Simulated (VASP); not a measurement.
# BaZrO3: 7 runs along one coordinate

System: BaZrO3 (P4/mmm, 5 atoms in the cell).
Method: DFT, r2SCAN, plane waves, PAW (VASP 6.6.1).

The 7 runs differ only in the geometry, by a strain of the cell at fixed fractional positions. Against run 4, the strain is εzz = η. The structure was built on a prototype by a generator; it need not be a known phase. The geometry comes from this level: r2SCAN (a point of a series of strains).

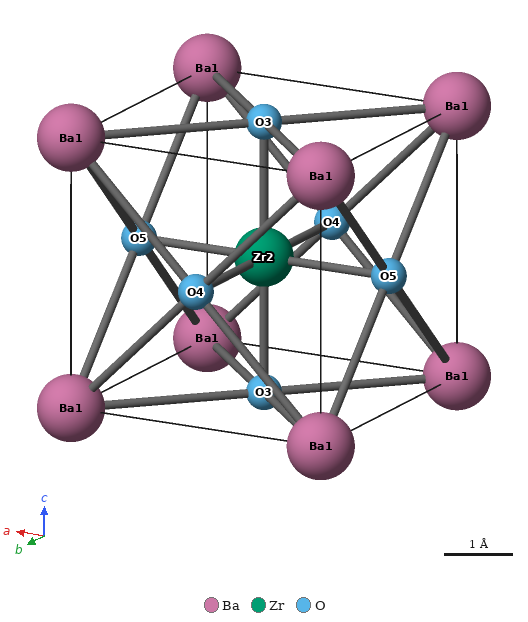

Figure 1. The structure of run 4 (ball-and-stick view of the cell of the calculation, seen at an oblique angle; atoms are numbered from 1 in the order of the input).

### INCAR of run 4
```
ENCUT = 520.000000
SIGMA = 0.010000
EDIFF = 1.00e-07
ALGO = Normal
METAGGA = R2SCAN
PREC = Accurate
IBRION = -1
ISIF = 2
ISMEAR = 0
NBANDS = 28
NELM = 120
NSW = 0
LASPH = .TRUE.
LCHARG = .FALSE.
LWAVE = .FALSE.
LREAL = .FALSE.
```

### KPOINTS of run 4
```
KPOINTS created by Atomic Simulation Environment
0
Gamma
6 6 6
0 0 0
```

### KPOINTS_OPT of run 4
```
special points
5
Reciprocal
0.0000000000 0.0000000000 0.0000000000 1
0.0000000000 0.5000000000 0.0000000000 1
0.5000000000 0.5000000000 0.0000000000 1
0.5000000000 0.5000000000 0.5000000000 1
0.4947920000 -0.5000000000 -0.5000000000 1
```

### POSCAR of run 4
```
Ba Zr O
 1.0000000000000000
     4.2053549142000000    0.0000000000000000    0.0000000000000000
     0.0000000000000000    4.2053549142000000    0.0000000000000000
     0.0000000000000000    0.0000000000000000    4.1633013650999997
 Ba  Zr  O
   1   1   3
Cartesian
  0.0000000000000000  0.0000000000000000  0.0000000000000000
  2.1026774571000004  2.1026774571000004  2.0816506825499999
  2.1026774571000004  2.1026774571000004  0.0000000000000000
  2.1026774571000004  0.0000000000000000  2.0816506825499999
  0.0000000000000000  2.1026774571000004  2.0816506825499999
```

Command:
```bash
mpirun -np 1 vasp_std
```

Run 3 differs from it as follows:
```diff
-     0.0000000000000000    0.0000000000000000    4.1633013650999997
+     0.0000000000000000    0.0000000000000000    4.1212478159000003
-  2.1026774571000004  2.1026774571000004  2.0816506825499999
-  2.1026774571000004  2.1026774571000004  0.0000000000000000
-  2.1026774571000004  0.0000000000000000  2.0816506825499999
-  0.0000000000000000  2.1026774571000004  2.0816506825499999
+  2.1026774571000000  2.1026774571000000  2.0606239079500002
+  2.1026774571000000  2.1026774571000000  0.0000000000000000
+  2.1026774571000000  0.0000000000000000  2.0606239079500002
+  0.0000000000000000  2.1026774571000000  2.0606239079500002
```

### Results, with one run withheld

| run | strain parameter η (%) | free energy per atom, from the lowest run given (meV) | pressure (GPa) |
| --- | --- | --- | --- |
| 1 | −3.0303 | 32.34 | 8.97 |
| 2 | −2.0202 | 18.44 | 6.72 |
| 3 | −1.0101 | ? | ? |
| 4 | 0.0000 | 2.67 | 2.75 |
| 5 | 1.0101 | 0.00 | 1.00 |
| 6 | 2.0202 | 0.40 | −0.61 |
| 7 | 4.0404 | 9.09 | −3.43 |

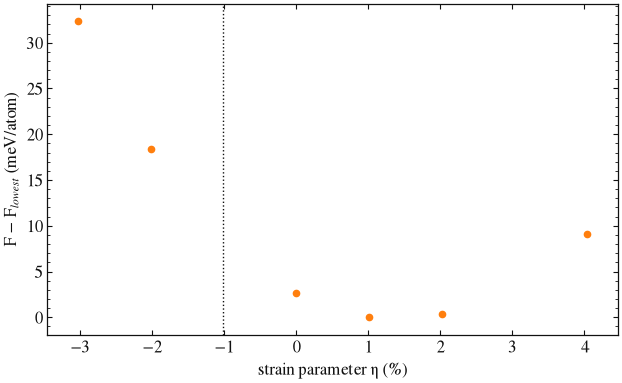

Figure 2. Free energy per atom of the runs given; the dotted line marks run 3.

Fit the runs given and predict run 3.

A cubic polynomial in the coordinate, fitted to the 6 runs given, misses them by at most 0.03 meV per atom. With x = η − 0.3367, it reads F = 1.4002 − 3.1408 x + 1.611 x² − 0.054725 x³ (meV per atom). At run 3 it gives 8.69 meV per atom, and the run itself gives 8.68. The fit has its minimum at η = 1.3654 %.

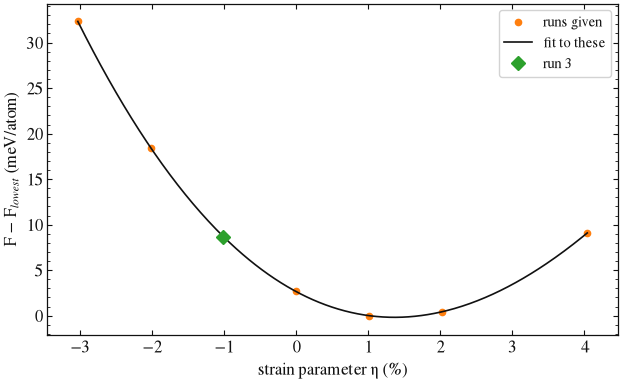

Figure 3. The fit and the withheld run.

### OSZICAR and lines of OUTCAR (run 3)
```
N       E                     dE             d eps       ncg     rms          rms(c)
DAV:   1     0.260834025032E+03    0.26083E+03   -0.22556E+04  2248   0.144E+03
DAV:   2    -0.846686048220E+02   -0.34550E+03   -0.33454E+03  2764   0.361E+02
DAV:   3    -0.106437265086E+03   -0.21769E+02   -0.21673E+02  3656   0.826E+01
DAV:   4    -0.107132419028E+03   -0.69515E+00   -0.69354E+00  3136   0.115E+01
DAV:   5    -0.107147707528E+03   -0.15288E-01   -0.15287E-01  3232   0.136E+00    0.305E+01
DAV:   6    -0.846665633525E+02    0.22481E+02   -0.23140E+01  2892   0.353E+01    0.108E+01
DAV:   7    -0.850173899374E+02   -0.35083E+00   -0.18520E+00  2912   0.824E+00    0.558E+00
[...]
       N       E                     dE             ncg
DAV:   1     0.258176902745E+04   -0.37478E+04      224
DAV:   2     0.124602391663E+04   -0.13357E+04      268
DAV:   3     0.115604926215E+04   -0.89975E+02      384
DAV:   4     0.115432686071E+04   -0.17224E+01      268
DAV:   5     0.115424051401E+04   -0.86347E-01      344
DAV:   6     0.115423936075E+04   -0.11533E-02      272
DAV:   7     0.115423934559E+04   -0.15163E-04      360
DAV:   8     0.115423934548E+04   -0.11171E-06      264
DAV:   9     0.115423934548E+04   -0.85402E-09      208
[... from OUTCAR:]
   NELECT =      40.0000    total number of electrons
 E-fermi :   3.6509
  free  energy   TOTEN  =       -85.0623313685 eV
  energy  without entropy=      -85.0623313685  energy(sigma->0) =      -85.06233137
```

Run times: 7 timed runs behind this (r2SCAN single point; inputs of 5 atoms) took 99 s to 3.2 min of wall time each (median 2.9 min), on one MPI rank of Intel Xeon Platinum 8488C. The hosts were shared, so the times are rough.
